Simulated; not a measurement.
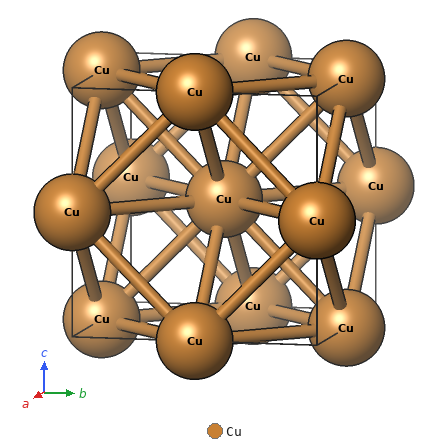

System: Cu, space group Fm-3m (No. 225). The picture shows the conventional cell.

The given structure:
```
Cu
1.0
    -1.28340    1.28340    1.81405
     1.28340   -1.28340    1.81405
     1.28340    1.28340   -1.81405
Cu
1
Direct
  0.50000 0.50000 0.00000
```

Calculation: third-order Birch-Murnaghan fit to density functional energies at scaled volumes of the given relaxed cell, shape and atoms relaxed at each volume (as far as symmetry leaves them free); energies count from the fitted minimum; plane waves with PAW datasets, Γ-centred k mesh. Level: PBE, no spin polarisation.

```csv
setting,value
wave cutoff,420 eV
k mesh,30×30×30
occupations,Gaussian
smearing width,0.1 eV
```

Describe the result: the energy above the minimum and pressure against volume. The volume takes the values 10.518, 10.876, 11.235, 11.593, 11.952, 12.310, 12.669, 13.147 Å³/atom.

A third-order Birch–Murnaghan fit gives V0 = 11.95 Å³/atom, B0 = 141 GPa and B′ = 5.0. The energy above the minimum is 98.1 meV/atom at volume 10.518 Å³/atom and 43.6 meV/atom at 13.147 Å³/atom; the lowest computed point is at volume 11.952 Å³/atom (0.0 meV/atom). The pressure falls from 24.90 GPa at volume 10.518 Å³/atom to −10.58 GPa at 13.147 Å³/atom, and changes sign near 11.95 Å³/atom. The solid is metallic at every point.

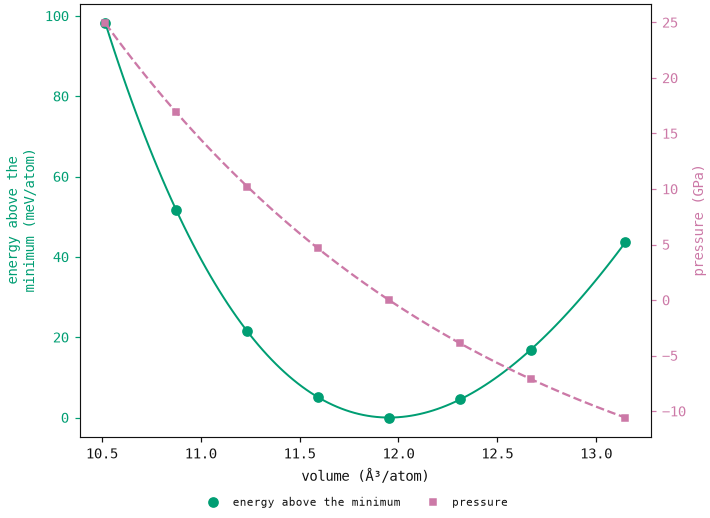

Wall time of the runs, where recorded: PBE fixed-volume relaxation (7 runs), 33 to 39 s each; PBE cell relaxation, 2.1 min. They ran on one thread of Arm Neoverse V2. Launch command: `dft run input.yaml --threads 1 --pin off --max-ram 2560MiB --backend cpu --events-out ev --progress --plain --runs-dir out`. Each time covers all that its run computed. The hosts were shared, so the times are rough. The program was a development build.
